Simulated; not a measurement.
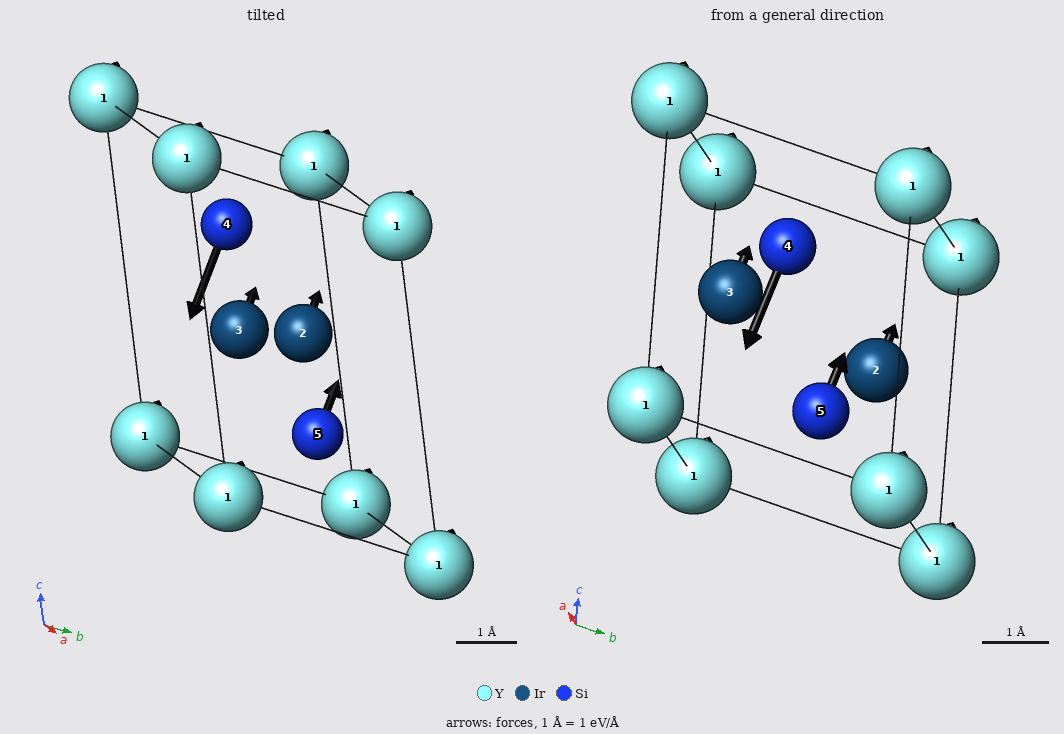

Spheres-only model, viewed slightly off an axis and from a general direction. One cell (the run's own, in a reduced setting) is framed, with atoms on its boundary repeated. The arrows are the computed forces on the atoms.

System: YSi2Ir2. Run with DFT PBE, scalar-relativistic, plane waves, PAW and these settings: a cutoff energy of 420 eV, k-points about 0.22 Å⁻¹ apart, Gaussian smearing of 0.05 eV, no spin polarisation.

> Could this be the end point of a relaxation?

No. The atoms still feel forces of up to about 1.3 eV/Å, far above a usual threshold of 0.01 to 0.03 eV/Å.

> Which atom feels the largest force?

Si4, about 1.3 eV/Å.

The structure was taken from a structure type known for this compound. The cell was then strained or its atoms displaced on purpose. It was run through an electronic-structure code as a DFT input.

Run time: the PBE single point behind this (5 atoms in its input) needed 6.7 s (wall time) on 4 threads of Arm Neoverse V2, with a peak memory of 0.51 GiB. The host was shared with other jobs. The program was a development build.
